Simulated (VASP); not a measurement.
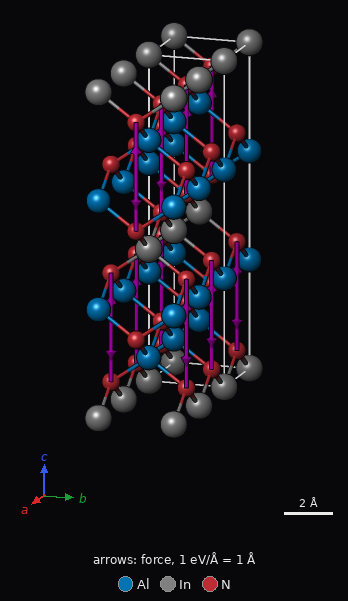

Starting geometry of solid Al2InN3 (a generated structure, set up in I-4m2) with the computed forces as purple arrows. The picture is a ball-and-stick view of the conventional cell (2 times the calculation's cell), repeated 3 × 1 × 1 with one cell outlined, seen slightly off an axis. Lengths and directions refer to the drawn axes.

The run lets cell and atoms move.

All numbers below come from Kohn-Sham DFT of a periodic cell, PBE, VASP PAW PBE potentials, recommended in VASP 6.6.1.

Input
```
SYSTEM = Al2InN3
  PREC = Normal
  ENCUT = 520
  EDIFF = 1E-4
  ISMEAR = 0
  SIGMA = 0.15
  LREAL = .FALSE.
  LASPH = .TRUE.
  NELM = 60
  ALGO = Fast
  ISIF = 3
  LWAVE = .FALSE.
  LCHARG = .FALSE.
  GGA = PE
  IBRION = 2
  NSW = 24
  EDIFFG = -0.08
```

Launched with:
```bash
cat potpaw_PBE.64/Al/POTCAR potpaw_PBE.64/In_d/POTCAR potpaw_PBE.64/N/POTCAR > POTCAR
mpirun -np 1 vasp_std > vasp.out
```

Question: Is this structure relaxed? If not, where do the atoms go?

Answer: It isn't relaxed: the largest force vector, on N atoms, is 3.84 eV/Å. The atoms end up moving mostly along the starting forces (cosine between the two patterns 0.94). After 4 geometry steps the energy has fallen by 201 meV per atom. Largest force component: 3.8 eV/Å at the start, 0.048 eV/Å at the end. Pressure: −6.54 GPa at the start and 0.38 GPa at the end. The largest moves relative to the cell, 0.26 Å, are those of N atoms. By element the largest moves are N 0.26 Å, Al 0.11 Å. In stays in place. The drawn cell changes as follows: a = b 3.350 → 3.256 Å (−2.8 %), c 14.200 → 13.835 Å (−2.6 %); the volume changes by −8.0 %. Some distances before and after: Al–N 2.051 → 1.917 Å, In–N 2.051 → 2.153 Å. Among the angles between lasting bonds that change: N–In–N 109.5° → 98.2°, In–N–In 109.5° → 98.2°, N–Al–N 109.5° → 116.3°. The space group stays I-4m2 (No. 119).

Run time: the PBE cell relaxation behind this (6 atoms in its input) took 4.7 min (wall time) on one MPI rank of Intel Xeon Platinum 8488C (Sapphire Rapids). The host was shared with other jobs, which can slow a run.
